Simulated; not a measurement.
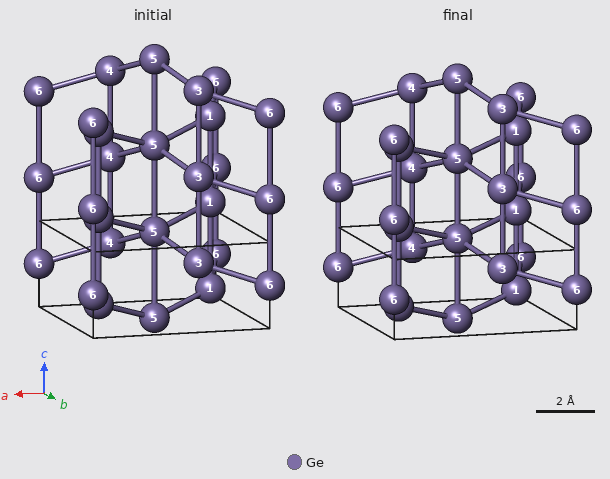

The structure of crystalline Ge (a generated structure, set up in P-4n2) (coarse preliminary run) before (left) and after (right) a relaxation, at one scale.

A ball-and-stick model of the cell of the calculation, repeated 1 × 1 × 3 with one cell outlined, seen from a free direction.

Computed with DFT PBE, scalar-relativistic, plane waves, PAW.

Input file:
```yaml
crystal:
  lattice:
    - [6.4247267364, 0.0, 0.0]
    - [0.0, 6.4247267364, 0.0]
    - [0.0, 0.0, 3.0431656575]
  atoms:
    - { symbol: Ge, position: [0.1402585069, 0.3597414931, 0.25] }
    - { symbol: Ge, position: [0.8597414931, 0.6402585069, 0.25] }
    - { symbol: Ge, position: [0.3597414931, 0.8597414931, 0.75] }
    - { symbol: Ge, position: [0.6402585069, 0.1402585069, 0.75] }
    - { symbol: Ge, position: [0.5, 0.5, 0.0] }
    - { symbol: Ge, position: [0.0, 0.0, 0.5] }
basis:
  ecutwfc: 420
kpoints:
  mp_grid: { grid: [4, 4, 6] }
hamiltonian:
  xc: pbe
scf:
  occupations: { method: gaussian, width: 0.1 }
  lower_state_search: "off"
output:
  forces: true
  stress: true
  eigenvalues: true
relax:
  adjacent_minimum: "off"
  f_tol: 0.04
  max_steps: 70
  cell: { stress_tol: 0.4 }
```

Launched with:
```bash
dft run input.yaml --threads 1 --pin off --max-ram 2560MiB --backend cpu --events-out ev --progress --plain --runs-dir out
```

**What changed between the two?**

The largest moves relative to the cell, 0.042 Å, are those of Ge1, Ge2, Ge3 and Ge4. Ge4 goes along [−1 −1 0]. The volume changes by −1.2 %, with a = b 6.425 → 6.633 Å (+3.2 %), c 3.043 → 2.822 Å (−7.3 %). Some distances before and after: Ge1–Ge1 3.043 → 2.822 Å, Ge1–Ge5 2.595 → 2.673 Å. Among the angles between lasting bonds that change: Ge1–Ge6–Ge2 145.9° → 149.4°, Ge5–Ge3–Ge6 134.8° → 132.7°. The space group stays P-4n2 (No. 118). The energy falls by 51.3 meV per atom in 3 accepted moves (5 points after the start). The largest force component goes from 0.13 to 0.0048 eV/Å. The pressure goes from 0.17 to −0.15 GPa. The line search rejected the trial step at point 2 of the run, counted from 0. At 1 point the geometry stayed and the basis and grid were re-selected for the new cell (energy shift of less than 0.05 meV per atom at most each time).

Timing: the PBE cell relaxation behind this (6 atoms in its input) took 1.9 min on one thread of Arm Neoverse V1, with a peak memory of 0.4 GiB. The host was shared, and the program was a development build.
